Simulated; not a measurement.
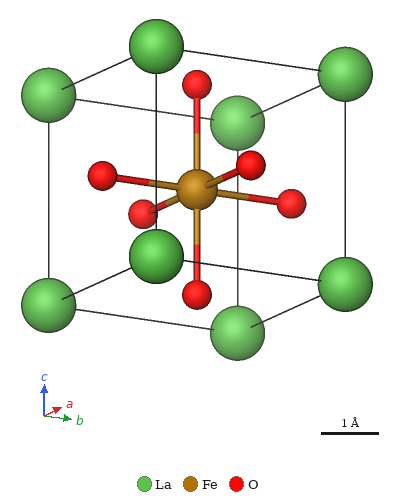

Phonons of solid LaFeO3 (a generated structure), space group Pm-3m (No. 221), at the zone centre. Style: ball-and-stick. Shown: the cell of the calculation, from a free direction. Only the shorter bonds are drawn.

Theory: DFT PBE, scalar-relativistic, plane waves, PAW.

Input
```yaml
crystal:
  lattice:
    - [3.8649748658, 0.0, 0.0]
    - [0.0, 3.8649748658, 0.0]
    - [0.0, 0.0, 3.8649748658]
  atoms:
    - { symbol: La, position: [0.0, 0.0, 0.0] }
    - { symbol: Fe, position: [0.5, 0.5, 0.5], spin: 2.72 }
    - { symbol: O, position: [0.5, 0.5, 0.0] }
    - { symbol: O, position: [0.0, 0.5, 0.5] }
    - { symbol: O, position: [0.5, 0.0, 0.5] }
basis:
  ecutwfc: 420
kpoints:
  mp_grid: { grid: [10, 10, 10] }
hamiltonian:
  xc: pbe
scf:
  occupations: { method: gaussian, width: 0.2 }
output:
  eigenvalues: true
  populations: true
magnetization:
  spin_polarized: true
phonons:
  method: dfpt
  eigenvectors: true
```

Command:
```bash
dft run input.yaml --threads 1 --pin off --max-ram 2560MiB --backend cpu --events-out ev --progress --plain --runs-dir out
```

The frequencies depend somewhat on the k-mesh and the smearing.

**List the optical modes.**

The calculation's cell holds 5 atoms, so there are 12 optical modes, in 4 levels. The optical modes span 3T₁u + T₂u. No level is unstable.

| level | symmetry | frequency (cm⁻¹) | activity |
| --- | --- | --- | --- |
| 1 | T₁u | 85 | infrared-active |
| 2 | T₂u | 233 | silent |
| 3 | T₁u | 333 | infrared-active |
| 4 | T₁u | 595 | infrared-active |

In this calculation the crystal has no gap, so free carriers would screen its infrared response.

The modes drawn as arrows (one member of each degenerate set):

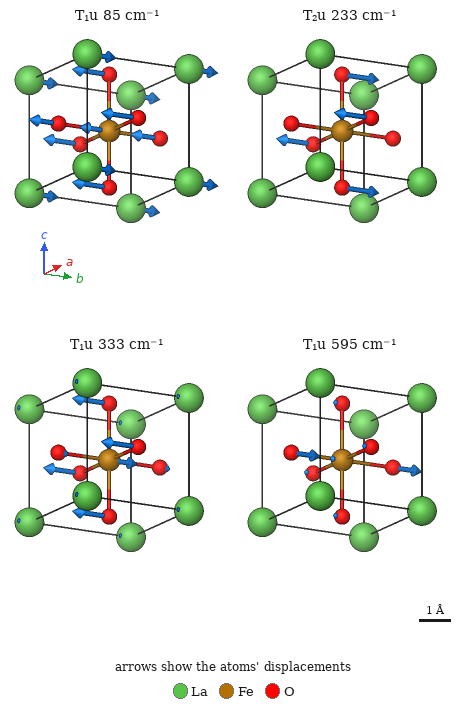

The PBE phonon run behind this took 10 min of wall time on one thread of Arm Neoverse V2, with a peak memory of 1.7 GiB. The host was shared with other jobs. The program was a development build.
